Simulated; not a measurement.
# Run report: Ni, geometry relaxation (part 2 of 2)

Continued. System: Ni (1 atom in the cell). Method: DFT, PBE, PAW with the program's default frozen-core files, scalar-relativistic, spin-polarised; cutoff 420 eV, 21×21×21 k-mesh, Fermi–Dirac smearing of 0.05 eV, collinear spins. The structure was built on a prototype by a generator; it need not be a known phase. It belongs to a series of runs on one base structure; here: bulk cell relaxed.

Geometry of the input (Å; fractional positions):
```
0.0000  1.7597  1.7597
1.7597  0.0000  1.7597
1.7597  1.7597  0.0000
Ni 0.0000  0.0000  0.0000
```

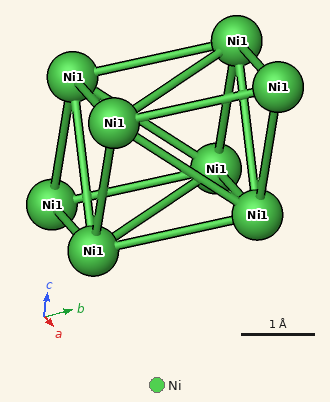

Figure 1. The geometry at step 2 of the log (ball-and-stick view of the cell of the calculation, seen slightly off an axis; atoms are numbered from 1 in the order of the input).

### What the program printed, continued
```
SCF iter   1: F=—  HF=-5839.727452 eV  |F-HF|=—  |Δ(HF+E_count)|=         —  Δρ=4.09e-6 (↑1.16e-6 ↓4.09e-6)  dr2=1.72e-9  dr2_m=2.92e-10  M=0.629 μB ∫|m|=0.720 μB  β_m=0.65  ethr=1.39e-7  ⟨swp⟩=2.5  Hψ=59944  notcnv=0
eigensolver tolerance schedule: the retry pair's looser diagonalisation over-reported the residual by 14537.66 of it (diagonalisation noise at 1.87 of the residual, at the tolerance the schedule requests for it); recorded, not acted on — ethr = c·dr2/N_el stays at c = 1.0e-1
preconditioner: auto → none  [metal: Δε(μ)=0.003 eV  Ē_g=16.703 eV  σ=0.050 eV  W_gap=0.01  n_scr=0 (ndim 8)  ℏωp=35.6 eV  f_vac=0.000  D(μ)=1.76/eV (n_scr^D=26)]
SCF iter   2: F=—  HF=-5839.727452 eV  |F-HF|=—  |Δ(HF+E_count)|=   4.42e-7  Δρ=3.20e-6 (↑3.20e-6 ↓2.50e-6)  dr2=1.66e-9  dr2_m=1.66e-11  M=0.629 μB ∫|m|=0.720 μB  β_m=0.38  ethr=9.55e-12  ⟨swp⟩=3.1  Hψ=16374  notcnv=0
SCF iter   3: F=—  HF=-5839.727452 eV  |F-HF|=—  |Δ(HF+E_count)|=  7.52e-10  Δρ=1.73e-6 (↑5.77e-7 ↓1.73e-6)  dr2=3.26e-10  dr2_m=4.47e-11  M=0.629 μB ∫|m|=0.720 μB  β_m=0.43  ethr=9.21e-12  ⟨swp⟩=2.1  Hψ=11148  notcnv=0
SCF iter   4: F=—  HF=-5839.727452 eV  |F-HF|=—  |Δ(HF+E_count)|=    0.00e0  Δρ=9.98e-7 (↑4.21e-7 ↓9.98e-7)  dr2=1.17e-10  dr2_m=1.01e-11  M=0.629 μB ∫|m|=0.720 μB  β_m=0.39  ethr=1.81e-12  ⟨swp⟩=1.0  Hψ=8008  notcnv=0
SCF iter   5: F=—  HF=-5839.727452 eV  |F-HF|=—  |Δ(HF+E_count)|=  1.55e-11  Δρ=4.45e-7 (↑1.94e-7 ↓4.45e-7)  dr2=2.11e-11  dr2_m=1.93e-12  M=0.629 μB ∫|m|=0.720 μB  β_m=0.69  ethr=1.00e-12  ⟨swp⟩=1.0  Hψ=8008  notcnv=0
SCF iter   6: F=—  HF=-5839.727452 eV  |F-HF|=—  |Δ(HF+E_count)|=  1.82e-12  Δρ=1.39e-7 (↑8.53e-8 ↓1.39e-7)  dr2=2.19e-13  dr2_m=1.24e-12  M=0.629 μB ∫|m|=0.720 μB  β_m=0.85  ethr=1.00e-12  ⟨swp⟩=1.0  Hψ=8008  notcnv=0
SCF iter   7: F=-5839.727452 eV  HF=-5839.727452 eV  |F-HF|=9.09e-13  |Δ(HF+E_count)|=  2.73e-12  Δρ=1.29e-7 (↑6.31e-8 ↓1.29e-7)  dr2=2.08e-12  dr2_m=1.59e-13  M=0.629 μB ∫|m|=0.720 μB  ethr=1.00e-12  ⟨swp⟩=3.3  Hψ=29257  notcnv=0
SCF 4 converged in 7 iterations: F = -5839.727452 eV  dr2 = 2.08e-12
relax step   4: F+E_penalty+E_count = -5839.72745236 eV  Δ(F+E_penalty+E_count) = +4.035e-6 eV  max|allowed force component| = 0.000e0 eV/Å  Δτ_max = 0.0000 Å  P = +0.003 GPa  Ω = 10.891 Å³  stress off target by 2.76e-3 GPa  SCF on the basis re-selected at this cell (its energy is not comparable with the rows above)  (7 SCF iters)
```

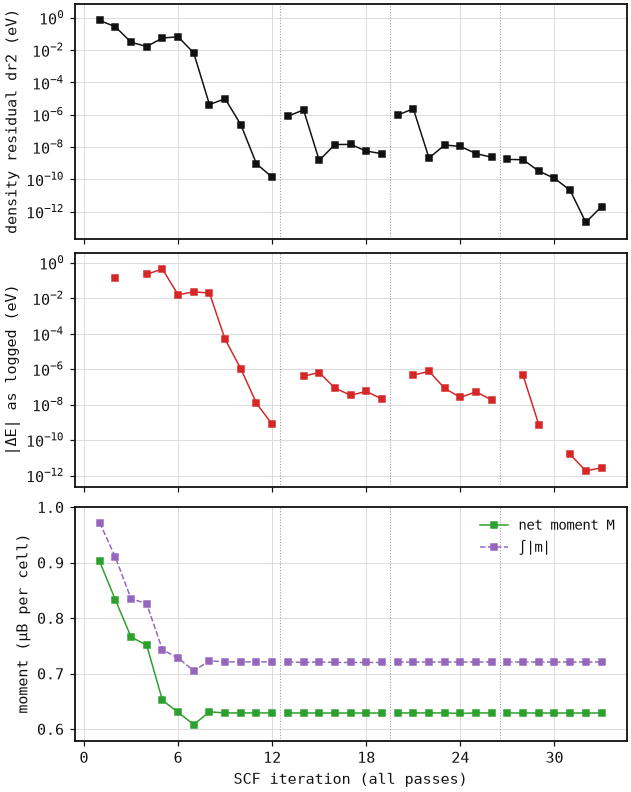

Figure 2. Convergence of the self-consistent field: density residual dr2, size of the energy change and magnetic moment against the SCF iteration. The dotted lines part the SCF passes of the relaxation: geometry steps, rejected trials and re-solves on a re-selected basis. The passes take 12, 7, 7 and 7 iterations. The net moment goes from 0.9 to 0.6 μB per cell.

```
basis re-selected at this cell: Δ(F+E_penalty+E_count) = +4.035e-6 eV, ΔP = +0.002 GPa vs the last step (what re-selecting the basis moved, of the pressure what is left beyond the Pulay correction that the steps carried, after the strain that the cell walked since its last selection, with what the two solves' SCF thresholds leave and, on support functions, any second-order correction that the steps lacked; it is no measure of the basis error at this ecutwfc). This SCF's stress stands 2.76e-3 GPa from its target on what of the cell is left free (relax.cell.stress_tol is 5.00e-2 GPa) and its largest allowed force component is 0.00e0 eV/Å (relax.f_tol is 5.00e-3 eV/Å): within both
SCF converged after 7 iterations
Magnetization: 0.6285 μB (9.3143 up, 8.6857 down)
Absolute magnetization: 0.7209 μB (∫|ρ↑−ρ↓|, with the PAW one-centre terms)
Spin contamination: 0.0071 ħ² per cell (⟨S²⟩ above its minimum at these occupations)
Per-site moments (μB) at R_I (Å): [(0.6675596672539577, 1.0263152070199535)]
Free energy (F): -5839.727452 eV
Harris-Foulkes:  -5839.727452 eV  (|F-HF|=9.09e-13)
Internal energy: -5839.713031 eV  (E = F + TS)
E sigma→0 (E₀):  -5839.720242 eV
Entropy (-TS):   -0.014421 eV (-14.421 meV/atom)
Fermi energy:    18.166716 eV
--- Per-component energies (eV) ---
  E_band       = -284.641870
  E_kinetic    = 282.090186
  E_local      = -3438.676960  (includes V_loc(G=0)·N_el)
  E_nonlocal   = 635.552646
  E_hartree    = 1435.386033
  E_xc         = -84.792051
  E_vxc        = -109.338747  (∫ρ·V_xc dr)
  E_paw        = -1629.639560  (= ΣΔE_a)
  E_vpaw       = -525.041535  (= ΣTr[D̂ρ^β])
  E_aug_tail   = 0.000586  (compensation charges beyond the density's cutoff)
  E_ewald      = -3039.633910
  E_smearing   = -0.014421  (= −TS)
  E_closure    = -0.000000  (closes the sum)
  Σ components = -5839.727452   (vs F -5839.727452, Δ=0.00e0)
--- Forces (eV/Å), atoms counted from 1 ---
  atom   1  Ni    -0.00000000     0.00000000     0.00000000
  max |Σ_I F_I| component: 1.56e-31 eV/Å
--- Stress (GPa, compression-positive) ---
        0.002757      -0.000000      -0.000000
       -0.000000       0.002757      -0.000000
        0.000000       0.000000       0.002757
  P = ⅓ Tr σ = 0.0028 GPa (0.028 kbar)
--- Band table (eV; the first three rows and the last of 572) ---
  k-point 0 ↑: bands = ["-85.5085", "-45.7662", "-45.7662", "-45.7662", "9.0428", "15.7034", "15.7034", "15.7034", "16.8943", "16.8943", "41.6433", "45.6060", "45.6060", "45.6060"]
  k-point 1 ↑: bands = ["-85.5078", "-45.7711", "-45.7670", "-45.7670", "9.1317", "15.6801", "15.7237", "15.7237", "16.8855", "16.8855", "41.3798", "44.2851", "45.3480", "45.3480"]
  k-point 2 ↑: bands = ["-85.5056", "-45.7853", "-45.7690", "-45.7690", "9.3957", "15.6149", "15.7791", "15.7791", "16.8644", "16.8644", "40.1108", "43.0260", "44.8304", "44.8304"]
  k-point 285 ↓: bands = ["-84.6228", "-45.0988", "-45.0879", "-45.0290", "14.7453", "15.5610", "15.7605", "17.4000", "18.5461", "25.3044", "26.3977", "28.4803", "29.4485", "47.5935"]
--- Relaxed structure (3 steps of the walk, 3 accepted, 1 SCFs on fresh bases) ---
  F+E_penalty+E_count = -5839.72745236 eV   max|allowed force component| = 0.000e0 eV/Å   (the final SCF, on the basis selected at the relaxed cell)
  cell:  # Å, volume = 10.8907 Å³
    - [-1.8152262867190538e-34, 1.7593077394392351, 1.7593077394392351]
    - [1.7593077394392351, -5.1909102585123825e-34, 1.7593077394392351]
    - [1.7593077394392351, 1.7593077394392351, -2.9298389189149645e-34]
  atoms:
    - { symbol: Ni, position: [0.0, 0.0, 0.0] }
```

### File rho_z.tsv
```
# z_ang	rho[e/angstrom^3]	rho_spin[e/angstrom^3]
# format = dft-planar-average/11
# lattice	-0.000000000	1.759307739	1.759307739
# lattice	1.759307739	-0.000000000	1.759307739
# lattice	1.759307739	1.759307739	-0.000000000
# sites	1
# site	28	0.000000000	0.000000000	0.000000000
0.000000	4.557071e0	1.995549e-1
0.138224	4.136371e0	1.754318e-1
0.276449	3.131114e0	1.220951e-1
0.414673	2.052362e0	7.174809e-2
0.552897	1.240191e0	3.774533e-2
0.691121	7.471852e-1	1.732236e-2
0.829346	4.842251e-1	5.308830e-3
0.967570	3.566869e-1	-1.710983e-3
1.105794	3.034800e-1	-5.212564e-3
1.244018	2.898785e-1	-6.154347e-3
1.382243	3.034800e-1	-5.212564e-3
1.520467	3.566869e-1	-1.710983e-3
1.658691	4.842251e-1	5.308830e-3
1.796916	7.471852e-1	1.732236e-2
1.935140	1.240191e0	3.774533e-2
2.073364	2.052362e0	7.174809e-2
2.211588	3.131114e0	1.220951e-1
2.349813	4.136371e0	1.754318e-1
```

### File v_z.tsv
```
# z_ang	v_es[eV]	v_tot_up[eV]	v_tot_dn[eV]
# format = dft-planar-average/11
# xc	pbe
# density_cutoff_ev	1680
# datasets	Ni=:simpson_from_first_knot:soft
# lattice	-0.000000000	1.759307739	1.759307739
# lattice	1.759307739	-0.000000000	1.759307739
# lattice	1.759307739	1.759307739	-0.000000000
# sites	1
# site	28	0.000000000	0.000000000	0.000000000
0.000000	-2.643263e0	-1.739001e1	-1.733429e1
0.138224	-2.026187e0	-1.664577e1	-1.659761e1
0.276449	-2.418811e-1	-1.449698e1	-1.446508e1
0.414673	2.526622e0	-1.117783e1	-1.116196e1
0.552897	5.979458e0	-7.050224e0	-7.049203e0
0.691121	9.694037e0	-2.592814e0	-2.614135e0
0.829346	1.314809e1	1.590185e0	1.524594e0
0.967570	1.583080e1	4.877921e0	4.748606e0
1.105794	1.738412e1	6.824484e0	6.640237e0
1.244018	1.783615e1	7.412292e0	7.207392e0
1.382243	1.738412e1	6.824484e0	6.640237e0
1.520467	1.583080e1	4.877921e0	4.748606e0
1.658691	1.314809e1	1.590185e0	1.524594e0
1.796916	9.694037e0	-2.592814e0	-2.614135e0
1.935140	5.979458e0	-7.050224e0	-7.049203e0
2.073364	2.526622e0	-1.117783e1	-1.116196e1
2.211588	-2.418811e-1	-1.449698e1	-1.446508e1
2.349813	-2.026187e0	-1.664577e1	-1.659761e1
```

### Trajectory as extended XYZ (Å, eV, eV/Å), 4 frames, from step=1 to step=4
```
1
Lattice="0.0000 1.7597 1.7597 1.7597 0.0000 1.7597 1.7597 1.7597 0.0000" Properties=species:S:1:pos:R:3:forces:R:3 step=1 energy=-5839.72745 pressure_GPa=-0.13
Ni    0.0000    0.0000    0.0000    0.0000   0.0000   0.0000
1
Lattice="0.0000 1.7595 1.7595 1.7595 0.0000 1.7595 1.7595 1.7595 0.0000" Properties=species:S:1:pos:R:3:forces:R:3 step=2 energy=-5839.72745 pressure_GPa=-0.07
Ni    0.0000    0.0000    0.0000    0.0000   0.0000   0.0000
1
Lattice="0.0000 1.7593 1.7593 1.7593 0.0000 1.7593 1.7593 1.7593 0.0000" Properties=species:S:1:pos:R:3:forces:R:3 step=3 energy=-5839.72746 pressure_GPa=0.00
Ni    0.0000    0.0000    0.0000    0.0000   0.0000   0.0000
1
Lattice="0.0000 1.7593 1.7593 1.7593 0.0000 1.7593 1.7593 1.7593 0.0000" Properties=species:S:1:pos:R:3:forces:R:3 step=4 energy=-5839.72745 pressure_GPa=0.00
Ni    0.0000    0.0000    0.0000    0.0000   0.0000   0.0000
```

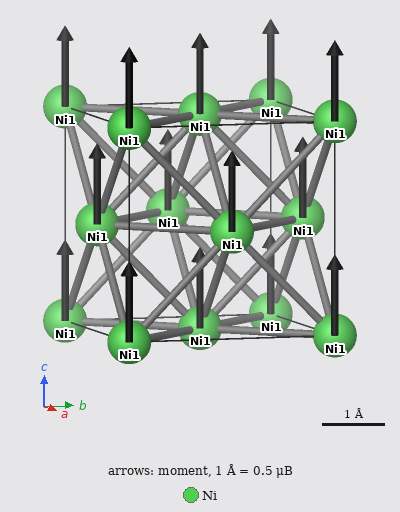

Figure 3. Magnetic moments of the sites as black arrows (ball-and-stick view of the cell 4 times as large as that of the calculation, set on its symmetry axes, seen slightly off an axis; atoms are numbered from 1 in the order of the input); small moments hardly show. The run is collinear, so the axis drawn is arbitrary. Site moments: Ni1 (0.67 μB). They are counted near the atoms and needn't add up to the moment of the cell.

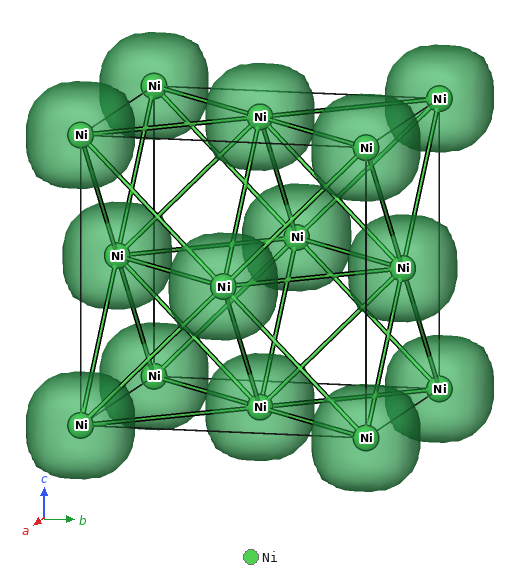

Figure 4. Isosurfaces of the spin density (up minus down) at +0.1 (green) and −0.1 e/Å³ (red), seen slightly off an axis. Sticks mark near contacts. The outline is the cell set on symmetry axes. The cell of the calculation (1 atoms) carries 0.6 μB net. Only one sign reaches the isovalue. The plotted fields are those of the smooth pseudo-waves, so they aren't physical inside the PAW spheres.

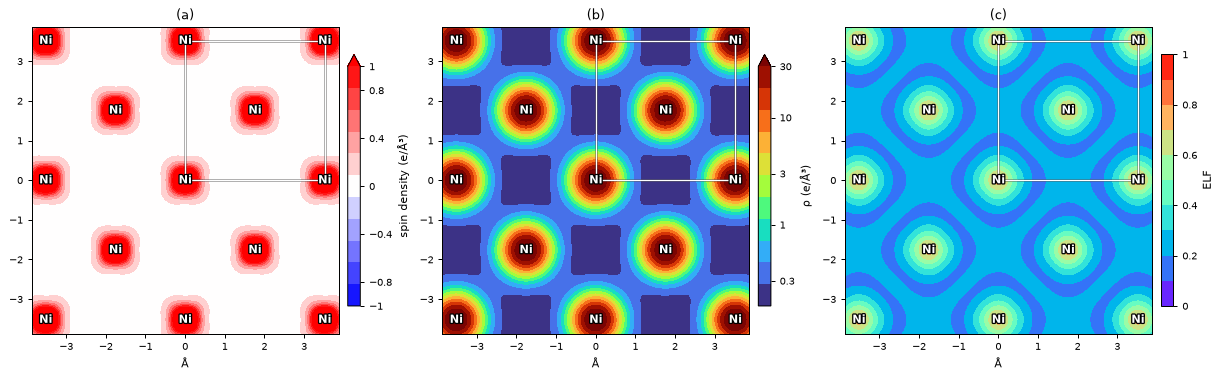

Figure 5. (a) spin density; (b) valence pseudo-density; (c) ELF on the (010) plane of the conventional cell. The section cuts through Ni sites. Ni–Ni (2.49 Å): ρ at the midpoint is about 0.32 e/Å³; the ELF is about 0.25 at the midpoint; no shared electron pair. Away from the nuclei the density in this plane falls to 0.17 e/Å³ at its lowest. The strong features right at Ni lie inside the PAW spheres (semicore, d or f shells) and say nothing about bonding. The cell of the calculation (1 atoms) carries 0.6 μB net.

Run time: a run of the calculation behind this took 13 s (wall time) on 2 threads of Arm Neoverse V2, with a peak memory of 0.37 GiB. The command was `dft run input.yaml --threads 2 --pin off --max-ram 6144MiB --backend cpu --events-out ev --progress --plain --runs-dir out`. The host was shared, and the program was a development build.
